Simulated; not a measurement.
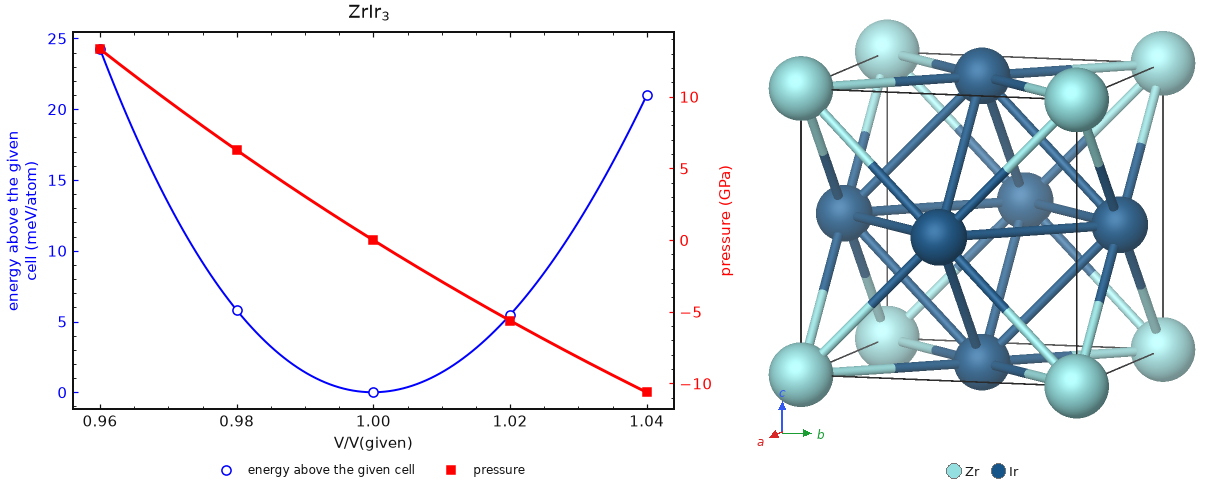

The figure shows the energy above the given cell and pressure against V/V(given) for ZrIr₃, space group Pm-3m (No. 221) (cell built by us, not taken from a database). The conventional cell is drawn beside the plot.

Cell as given: a = 3.933 Å, b = 3.933 Å, c = 3.933 Å, α = 90.00°, β = 90.00°, γ = 90.00°; 4 atoms.

How it was computed, with an electronic-structure code: plane-wave density functional theory, PAW datasets, Gaussian smearing 0.05 eV: equation of state, the given cell scaled in volume with shape and atoms relaxed at each volume (as far as symmetry leaves them free); third-order Birch-Murnaghan fit. Level: PBEsol, no spin polarisation.

PAW set soft_2; wave cutoff 420 eV; k mesh 8×8×8.

V(given) is 15.21 Å³/atom.

> How stiff is the solid, and where is its volume at rest?

A third-order Birch–Murnaghan fit gives V0 = 15.21 Å³/atom, B0 = 296 GPa and B′ = 4.7.

> What does the pressure do across the range?

It falls from 13.3 GPa at V/V(given) 0.96 to −10.6 GPa at 1.04, and changes sign near 1.00.

> Is there a gap?

No, the levels on the k mesh show a metal at every point.

Cost: 5 of the runs behind this (PBEsol single point; inputs of 4 atoms) needed 2.1 to 12 s of wall time each (median 2.2 s), on 4 threads (processor not recorded). The program was a development build.
